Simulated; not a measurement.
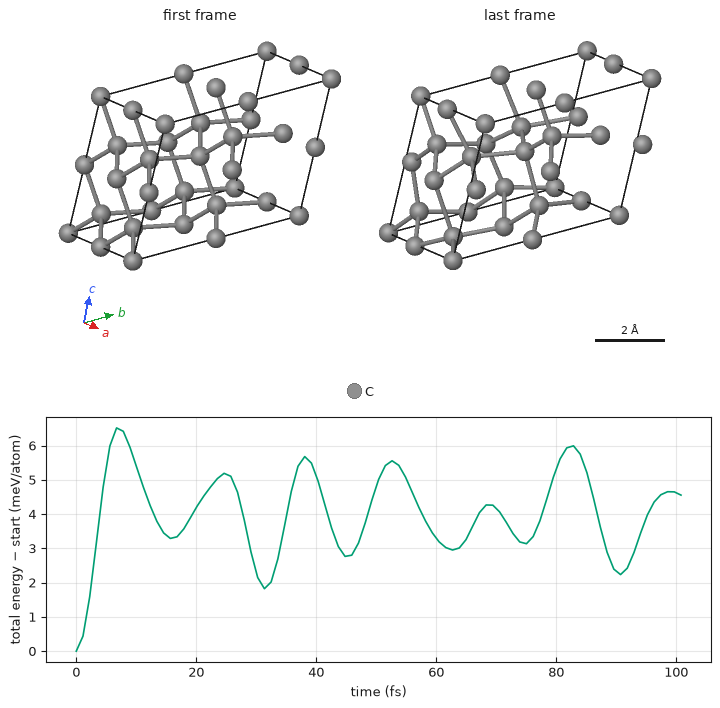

Molecular dynamics of a 16-atom cell of C, 101 fs long. The cell was cut from the diamond crystal. The picture is a ball-and-stick view of the reduced simulation cell, seen slightly off an axis. Bonds to atoms that aren't drawn are left out. Lengths and directions refer to the drawn axes.

The calculation used an electronic-structure code, DFT PBEsol, scalar-relativistic, plane waves, PAW. Set-up: plane-wave cutoff 420 eV; k-point mesh 3 × 3 × 3; Fermi-Dirac smearing 0.3 eV; volume 1.05 times that of the reference cell; constant energy (NVE); velocities drawn for 7000 K; time step 1.12 fs.

Input
```yaml
crystal:
  lattice:
    - [0.0, 3.628535, 3.628535]
    - [3.628535, 0.0, 3.628535]
    - [3.628535, 3.628535, 0.0]
  atoms:
    - { symbol: C, position: [0.0, 0.0, 0.0] }
    - { symbol: C, position: [0.125, 0.125, 0.125] }
    - { symbol: C, position: [0.0, 0.0, 0.5] }
    - { symbol: C, position: [0.125, 0.125, 0.625] }
    - { symbol: C, position: [0.0, 0.5, 0.0] }
    - { symbol: C, position: [0.125, 0.625, 0.125] }
    - { symbol: C, position: [0.0, 0.5, 0.5] }
    - { symbol: C, position: [0.125, 0.625, 0.625] }
    - { symbol: C, position: [0.5, 0.0, 0.0] }
    - { symbol: C, position: [0.625, 0.125, 0.125] }
    - { symbol: C, position: [0.5, 0.0, 0.5] }
    - { symbol: C, position: [0.625, 0.125, 0.625] }
    - { symbol: C, position: [0.5, 0.5, 0.0] }
    - { symbol: C, position: [0.625, 0.625, 0.125] }
    - { symbol: C, position: [0.5, 0.5, 0.5] }
    - { symbol: C, position: [0.625, 0.625, 0.625] }
basis:
  ecutwfc: 420.0
kpoints:
  mp_grid: { grid: [3, 3, 3] }
hamiltonian:
  xc: pbesol
scf:
  occupations: { method: fermi_dirac, width: 0.3 }
  lower_state_search: "off"
md:
  timestep: 1.12
  n_steps: 90
  ensemble: nve
  temperature: 7000.0
  initial_velocities: maxwell_boltzmann
  seed: 211265
```

Run as
```bash
dft run input.yaml --threads 1 --pin off --max-ram 3072MiB --backend cpu --events-out ev --progress --plain --runs-dir out
```

### Is this trajectory numerically sound?

The total energy stays between 0 and 6.5 meV per atom of its start. A straight-line fit has a slope that amounts to +0.13 meV per atom over 101 fs (under 0.1 % of the mean kinetic energy), and the ripple about it is 0.8 % of the kinetic energy's fluctuation. With a drift under 2 % and a ripple under 7 %, the integration is accurate. Over the second half the temperature averages 3443 K (spread ±1232 K). The first frame carries almost no forces, so kinetic energy first flows into potential energy: the temperature drops from 7000 to 1539 K within 9.0 fs, and without a thermostat its mean stays below the start. The potential energy in the second half lies on average 435 meV per atom above the first frame.

Cost: 8.5 min on 1 thread of Arm Neoverse V1, on a shared host, peak memory 0.34 GiB.
